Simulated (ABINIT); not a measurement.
## Run report: TaSe2, optical-spectrum calculation (part 1 of 2)

System: TaSe2 (P-3m1, 3 atoms in the cell).
Method: Kohn-Sham DFT of a periodic cell, LDA-PZ, HGH LDA semicore, no spin polarisation (ABINIT 10.8.3).

The structure was built on a prototype by a generator; it need not be a known phase.

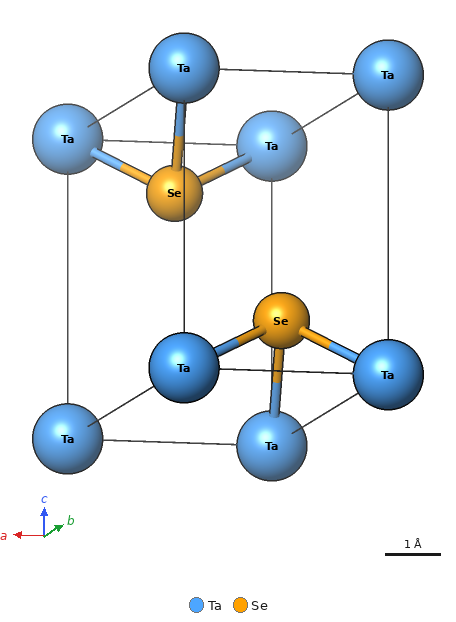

**Figure 1.** The structure as given in the input (ball-and-stick view of the cell of the calculation, seen at an oblique angle).

**Input**
```
ndtset 3

pp_dirpath "./"
pseudos "Ta_sc.hgh, Se.hgh"

acell 3.79203936 3.7920393531 6.11734651 Angstrom
rprim
     1.0000000000     0.0000000000     0.0000000000
    -0.5000000009     0.8660254033     0.0000000000
     0.0000000000     0.0000000000     1.0000000000
ntypat 2
znucl 73 34
natom 3
typat 1 2 2
xred
            0.0            0.0            0.0
            1/3            2/3   0.2520000000
            2/3            1/3   0.7480000000

ecut 45.0

ngkpt 8 8 6
nshiftk 1
shiftk 0.0 0.0 0.5
istwfk *1

ixc 2

occopt 3
tsmear 0.05 eV

nstep 80

iomode 3
prteig 0
prtebands 0

nband1 17
tolvrs1 1.0e-12
prtden1 1
prtwf1 0
kptopt1 1

iscf2 -3
getden2 1
nband2 22
nbdbuf2 4
tolwfr2 1.0e-12
nstep2 120
prtden2 0
kptopt2 1

optdriver3 8
wfk_task3 "wfk_optics_fullbz"
getwfk3 2
nband3 18
kptopt3 1
prtevk3 1
inclvkb3 2
```

**File optic.abi**
```
&FILES
 ddkfile_1 = 'runo_DS3_1_EVK.nc',
 ddkfile_2 = 'runo_DS3_2_EVK.nc',
 ddkfile_3 = 'runo_DS3_3_EVK.nc',
 wfkfile = 'runo_DS3_WFK.nc'
/
&PARAMETERS
 broadening = 0.007350,
 domega = 0.002,
 maxomega = 0.8,
 scissor = 0.000000,
 tolerance = 0.002
/
&COMPUTATIONS
 num_lin_comp = 2,
 lin_comp = 11,33,
 num_nonlin_comp = 0
/
```

Machine: 1 thread of Arm Neoverse V1, 24 GiB of memory available, shared host.

Run as:
```bash
abinit run.abi > log 2>&1
optic optic.abi > optic.log 2>&1
```

**The program's output**
```
.Version 10.8.3 of ABINIT
 DATASET    1 : space group P-3 m 1 (#164); Bravais hP (primitive hexag.)
================================================================================
 Values of the parameters that define the memory need for DATASET  1.
     intxc =       0    ionmov =       0      iscf =       7    lmnmax =       7
     lnmax =       7     mgfft =      72  mpssoang =       3    mqgrid =    3491
     natom =       3  nloc_mem =       1    nspden =       1   nspinor =       1
    nsppol =       1      nsym =      12    n1xccc =       0    ntypat =       2
    occopt =       3   xclevel =       1
       mpw =        7445          nfft =      145800          nkpt =          45
================================================================================
================================================================================

 DATASET    2 : space group P-3 m 1 (#164); Bravais hP (primitive hexag.)
================================================================================
 Values of the parameters that define the memory need for DATASET  2.
     intxc =       0    ionmov =       0      iscf =      -3    lmnmax =       7
     lnmax =       7     mgfft =      72  mpssoang =       3    mqgrid =    3491
     natom =       3  nloc_mem =       1    nspden =       1   nspinor =       1
    nsppol =       1      nsym =      12    n1xccc =       0    ntypat =       2
    occopt =       3   xclevel =       1
       mpw =        7445          nfft =      145800          nkpt =          45
================================================================================
================================================================================

 DATASET    3 : space group P-3 m 1 (#164); Bravais hP (primitive hexag.)
================================================================================
 Values of the parameters that define the memory need for DATASET  3.
     intxc =       0    ionmov =       0      iscf =       7    lmnmax =       7
     lnmax =       7     mgfft =      72  mpssoang =       3    mqgrid =    3491
     natom =       3  nloc_mem =       1    nspden =       1   nspinor =       1
    nsppol =       1      nsym =      12    n1xccc =       0    ntypat =       2
    occopt =       3   xclevel =       1
       mpw =        7445          nfft =      145800          nkpt =          45
================================================================================
================================================================================

--------------------------------------------------------------------------------
------------- Echo of variables that govern the present computation ------------
--------------------------------------------------------------------------------
 -outvars: echo values of preprocessed input variables --------
            acell      7.1659158491E+00  7.1659158360E+00  1.1560109521E+01 Bohr
              amu      1.80947900E+02  7.89600000E+01
             ecut      4.50000000E+01 Hartree
           getden1          0
           getden2          1
           getden3          0
           getwfk1          0
           getwfk2          0
           getwfk3          2
             iscf1          7
             iscf2         -3
             iscf3          7
              ixc           2
           jdtset        1    2    3
         kptrlatt        8    0    0      0    8    0      0    0    6
          kptrlen      5.73273267E+01
            natom           3
            nband1         17
            nband2         22
            nband3         18
           nbdbuf1          0
           nbdbuf2          4
           nbdbuf3          0
           ndtset           3
            ngfft          45      45      72
             nkpt          45
            nstep1         80
            nstep2        120
            nstep3         80
             nsym          12
           ntypat           2
           occopt           3
        optdriver1          0
        optdriver2          0
        optdriver3          8
           prtden1          1
           prtden2          0
           prtden3          1
        prtebands           0
           prteig           0
           prtevk1          0
           prtevk2          0
           prtevk3          1
            prtwf1          0
            prtwf2          1
            prtwf3          1
            rprim      1.0000000000E+00  0.0000000000E+00  0.0000000000E+00
                      -5.0000000090E-01  8.6602540330E-01  0.0000000000E+00
                       0.0000000000E+00  0.0000000000E+00  1.0000000000E+00
           shiftk      0.00000000E+00  0.00000000E+00  5.00000000E-01
          spgroup         164
           tolvrs1     1.00000000E-12
           tolvrs2     0.00000000E+00
           tolvrs3     0.00000000E+00
           tolwfr1     0.00000000E+00
           tolwfr2     1.00000000E-12
           tolwfr3     0.00000000E+00
           tsmear      1.83746611E-03 Hartree
            typat      1  2  2
         wfk_task1          0
         wfk_task2          0
         wfk_task3          7
           xangst      0.0000000000E+00  0.0000000000E+00  0.0000000000E+00
                       2.4776937860E-11  2.1893349401E+00  1.5415713205E+00
                       1.8960196800E+00  1.0946674700E+00  4.5757751895E+00
            xcart      0.0000000000E+00  0.0000000000E+00  0.0000000000E+00
                       4.6821626795E-11  4.1372434346E+00  2.9131475993E+00
                       3.5829579246E+00  2.0686217173E+00  8.6469619218E+00
             xred      0.0000000000E+00  0.0000000000E+00  0.0000000000E+00
                       3.3333333333E-01  6.6666666667E-01  2.5200000000E-01
                       6.6666666667E-01  3.3333333333E-01  7.4800000000E-01
            znucl       73.00000   34.00000

================================================================================

 chkinp: Checking input parameters for consistency, jdtset=   1.

 chkinp: Checking input parameters for consistency, jdtset=   2.

 chkinp: Checking input parameters for consistency, jdtset=   3.

================================================================================
== DATASET  1 ==================================================================

--- !DatasetInfo
iteration_state: {dtset: 1, }
dimensions: {natom: 3, nkpt: 45, mband: 17, nsppol: 1, nspinor: 1, nspden: 1, mpw: 7445, }
cutoff_energies: {ecut:  45.0, pawecutdg:  -1.0, }
electrons: {nelect:   2.50000000E+01, charge:   0.00000000E+00, occopt:   3.00000000E+00, tsmear:   1.83746611E-03, }
meta: {optdriver: 0, ionmov: 0, optcell: 0, iscf: 7, paral_kgb: 0, }
...

 Exchange-correlation functional for the present dataset will be:
  LDA: Perdew-Zunger-Ceperley-Alder - ixc=2
  J.P.Perdew and A.Zunger, PRB 23, 5048 (1981)

 Real(R)+Recip(G) space primitive vectors, cartesian coordinates (Bohr,Bohr^-1):
 R(1)=  7.1659158  0.0000000  0.0000000  G(1)=  0.1395495  0.0805689  0.0000000
 R(2)= -3.5829579  6.2058652  0.0000000  G(2)=  0.0000000  0.1611379  0.0000000
 R(3)=  0.0000000  0.0000000 11.5601095  G(3)=  0.0000000  0.0000000  0.0865044
 Unit cell volume ucvol=  5.1408625E+02 bohr^3
 Angles (23,13,12)=  9.00000000E+01  9.00000000E+01  1.20000000E+02 degrees

 getcut: wavevector=  0.0000  0.0000  0.0000  ngfft=  45  45  72
         ecut(hartree)=     45.000   => boxcut(ratio)=   2.03334

--- Pseudopotential description ------------------------------------------------
- pspini: atom type   1  psp file is ./Ta_sc.hgh
  73.00000  13.00000     10605                znucl, zion, pspdat
    3    1    2    0      2001   0.00000      pspcod,pspxc,lmax,lloc,mmax,r2well

 pspatm : COMMENT -
  the projectors are not normalized,
  so that the KB energies are not consistent with
  definition in PRB44, 8503 (1991).
  However, this does not influence the results obtained hereafter.

- pspini: atom type   2  psp file is ./Se.hgh
  34.00000   6.00000     10605                znucl, zion, pspdat
    3    1    2    0      2001   0.00000      pspcod,pspxc,lmax,lloc,mmax,r2well

 pspatm : COMMENT -
  the projectors are not normalized,
  so that the KB energies are not consistent with
  definition in PRB44, 8503 (1991).
  However, this does not influence the results obtained hereafter.

   1.55898624E+03                                ecore*ucvol(ha*bohr**3)
--------------------------------------------------------------------------------

================================================================================

--- !BeginCycle
iteration_state: {dtset: 1, }
solver: {iscf: 7, nstep: 80, nline: 4, wfoptalg: 0, }
tolerances: {tolvrs: 1.00E-12, }
...

     iter   Etot(hartree)      deltaE(h)  residm     vres2
 ETOT  1  -74.896602636129    -7.490E+01 1.006E-01 3.014E+04
 ETOT  2  -76.152315066439    -1.256E+00 4.057E-02 3.591E+04
 ETOT  3  -77.694244904687    -1.542E+00 1.744E-02 6.625E+03
 ETOT  4  -78.027784089036    -3.335E-01 3.829E-02 4.910E+02
 ETOT  5  -78.045679445920    -1.790E-02 9.915E-03 3.239E+02
 ETOT  6  -78.065142695285    -1.946E-02 1.838E-02 2.968E+01
 ETOT  7  -78.067243072465    -2.100E-03 4.240E-03 1.170E-01
 ETOT  8  -78.067249414733    -6.342E-06 2.373E-03 2.003E-02
 ETOT  9  -78.067250600775    -1.186E-06 2.135E-03 1.912E-04
 ETOT 10  -78.067250940442    -3.397E-07 1.281E-03 3.308E-08
 ETOT 11  -78.067250940443    -1.478E-12 5.211E-04 6.608E-08
 ETOT 12  -78.067250940449    -6.139E-12 1.194E-04 2.090E-09
 ETOT 13  -78.067250940451    -1.222E-12 1.164E-04 2.222E-11
 ETOT 14  -78.067250940449     1.393E-12 2.090E-05 1.866E-12
 ETOT 15  -78.067250940450    -3.411E-13 2.335E-05 2.095E-14

 At SCF step   15       vres2   =  2.10E-14 < tolvrs=  1.00E-12 =>converged.

 Cartesian components of stress tensor (hartree/bohr^3)
  sigma(1 1)=  5.14834638E-04  sigma(3 2)=  0.00000000E+00
  sigma(2 2)=  5.14834668E-04  sigma(3 1)=  0.00000000E+00
  sigma(3 3)=  2.05542834E-04  sigma(2 1)= -7.25819589E-14
```

Time and hardware: the ABINIT run behind this (3 atoms in its input) took 7.7 min of wall time on one thread of Arm Neoverse V1. The machine was shared, so the time is rough.
